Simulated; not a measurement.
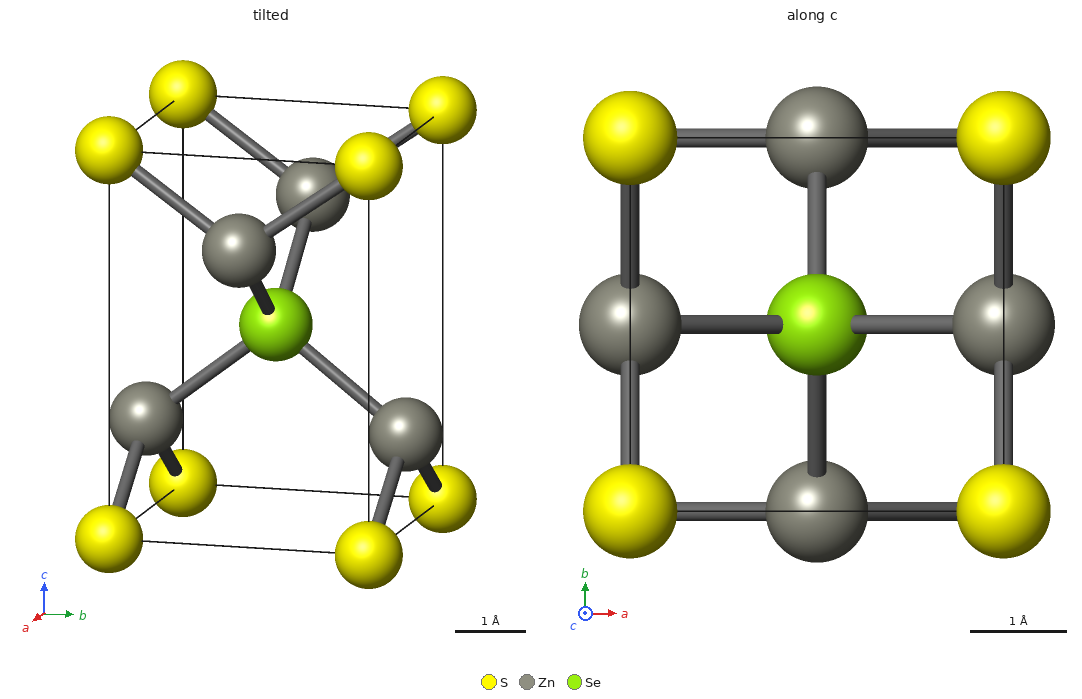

Crystal structure, ball-and-stick style, seen slightly off an axis and along the c axis. The wireframe shows the conventional unit cell.

Zn$_{2}$SeS, space group P-4m2 (No. 115), a = 3.909 Å, b = 3.909 Å, c = 5.764 Å, α = 90.00°, β = 90.00°, γ = 90.00°. The structure comes from a structure type filled with these elements by a generator (whether the compound takes this form wasn't checked). The cell was then strained or its atoms displaced on purpose. A calculation with the program used it as input.

This one geometry was computed with an electronic-structure code (DFT, plane waves, PAW) at three levels of theory: PBE, r2SCAN and HSE06. It was relaxed with r2SCAN and then strained.

Question: Which level gives the highest pressure at this volume, and what does that say about its equilibrium volume?

Answer: Highest: PBE (-0.6 GPa), which points to the largest equilibrium volume. Lowest, with the smallest volume: r2SCAN (-2.8 GPa). Levels within 0.5 GPa of each other can't be told apart.

Question: How does the band gap change with the level of theory?

Answer: PBE: a gap of 1.38 eV, direct; r2SCAN: a gap of 1.93 eV, direct; HSE06: a gap of 2.52 eV, direct.

Question: Collect the results in a table.

Answer:
| level | cutoff (eV) | k-mesh of the run's cell | gap (eV) | pressure (GPa) |
| --- | --- | --- | --- | --- |
| PBE | 420 | 6×6×6 | 1.38 | -0.6 |
| r2SCAN | 500 | 6×6×6 | 1.93 | -2.8 |
| HSE06 | 420 | 4×4×4 | 2.52 | -1.4 |

Gaps are taken on the k-mesh, the band path or extra points of each run.

Wall times with 4 atoms in the input: PBE single point, 1.8 s; r2SCAN single point, 4 s; HSE06 single point, 31 s. They ran on 4 threads (processor not recorded). Launch command: `dft run input.yaml --threads 4 --pin off --max-ram 3686MiB --backend cpu --events-out ev --progress --plain --runs-dir out`. Each time covers all that its run computed. The program was a development build.
